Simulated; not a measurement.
System: Re, space group P6/mmm (No. 191).

Starting cell:
```
Re
1.0
     4.38031    0.00000    0.00000
    -2.19015    3.79346    0.00000
     0.00000    0.00000    2.74433
Re
3
Direct
  0.00000 0.00000 0.00000
  0.33333 0.66667 0.50000
  0.66667 0.33333 0.50000
```

Method: plane-wave DFT, scalar-relativistic PAW made under PBE with cores redone for the functional, no dispersion; the given relaxed cell is scaled uniformly, energy at zero smearing counts from the unscaled cell, pressure at the given Fermi-Dirac smearing is positive in compression. Level: PBE, no spin polarisation.

| setting | value |
| --- | --- |
| wave cutoff | 420 eV |
| smearing width | 0.1 eV |
| k mesh | 9×9×13 |

V(given) is 15.20 Å³/atom.

Predict the energy change per atom and pressure against V/V(given). The V/V(given) takes the values 0.88, 0.92, 0.96, 1.00, 1.04, 1.08, 1.12.

A third-order Birch–Murnaghan fit gives V0 = 15.19 Å³/atom, B0 = 347 GPa and B′ = 4.4. The energy change per atom is 297 meV at V/V(given) 0.88 and 195 meV at 1.12; the lowest computed point is at V/V(given) 1.00 (0 meV). The pressure falls from 58.79 GPa at V/V(given) 0.88 to −30.46 GPa at 1.12, and changes sign near 1.00.

| V/V(given) | energy change per atom (meV) | pressure (GPa) |
| --- | --- | --- |
| 0.88 | 297 | 58.79 |
| 0.92 | 121 | 34.82 |
| 0.96 | 28 | 15.54 |
| 1.00 | 0 | 0.02 |
| 1.04 | 25 | −12.46 |
| 1.08 | 93 | −22.47 |
| 1.12 | 195 | −30.46 |

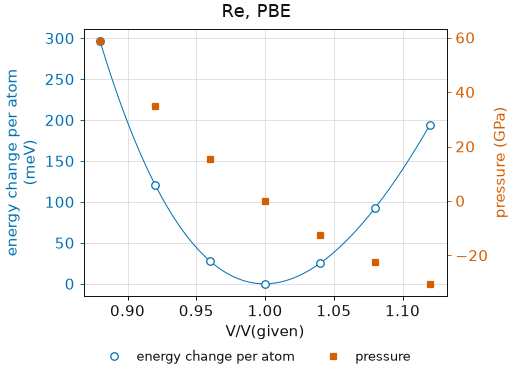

Timing: 7 timed runs behind this (PBE equation of state; inputs of 3 atoms) took 4.3 to 7.8 s of wall time each (median 5.8 s), on one thread (processor not recorded). The program was a development build.
